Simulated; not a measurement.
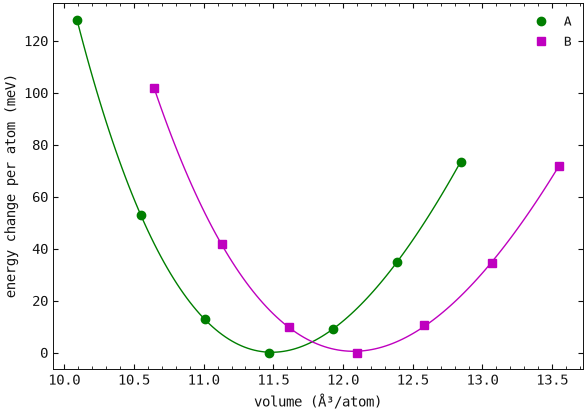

The figure compares two calculations of the energy against volume, each curve from its own zero. The first is for Co, space group Pm-3m (No. 221).

The cell holds 1 atom.

How it was computed, with an electronic-structure code: plane-wave DFT, scalar-relativistic PAW made under PBE with cores redone for the functional, no dispersion; the given relaxed cell is scaled uniformly, energy at zero smearing counts from the unscaled cell, pressure at the given Fermi-Dirac smearing is positive in compression. Level: PBEsol, spin-polarised. The state reached is ferromagnetic.

wave cutoff 420 eV; smearing width 0.05 eV; k mesh 15×15×15.

In the second, the level changes from PBEsol to LDA, each curve being scaled from that level's own relaxed cell. The second calculation uses k mesh 16×16×16.

Which of A and B is the second calculation, and what did the change do?

A. The equilibrium volume falls from 12.08 to 11.49 Å³/atom (−4.9 %) and the bulk modulus rises from 155 to 185 GPa (+19 %).

For both, limits of the calculation: search for a lower magnetic state is off.

V0 and the bulk modulus come from third-order Birch–Murnaghan fits.

Timing: 14 timed runs behind this needed 1.7 to 2.9 s of wall time each (median 2.1 s), on 2 threads of Arm Neoverse V2. The hosts were shared, and the program was a development build.
